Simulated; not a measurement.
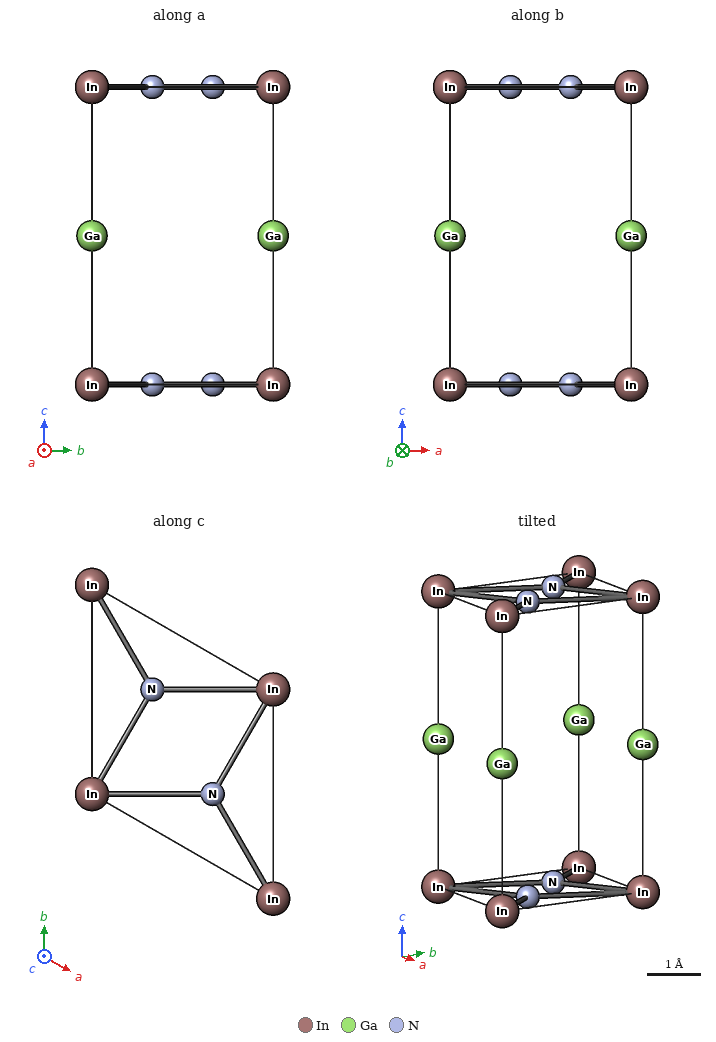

Figure: ball-and-stick view along the a axis, along the b axis, along the c axis and slightly off an axis. The edges of the conventional unit cell are marked.

Lattice parameters: a = 3.992 Å, b = 3.992 Å, c = 5.678 Å, α = 90.00°, β = 90.00°, γ = 120.00°.

### Record the structure as a table of Wyckoff sites.

Space group P6/mmm (No. 191).
```tsv
atom	site	x	y	z
In	1a	0.0000	0.0000	0.0000
Ga	1b	0.0000	0.0000	0.5000
N	2c	0.3333	0.6667	0.0000
```

Source of the structure: a random cell made by a generator, so it need not be a real form of the compound. Relaxation method: DFT PBE, scalar-relativistic, plane waves, PAW.

Cost: the PBE cell relaxation behind this took 83 s of wall time on one thread of Intel Xeon at 2.5 GHz (Skylake/Cascade Lake). Shared host; development build.
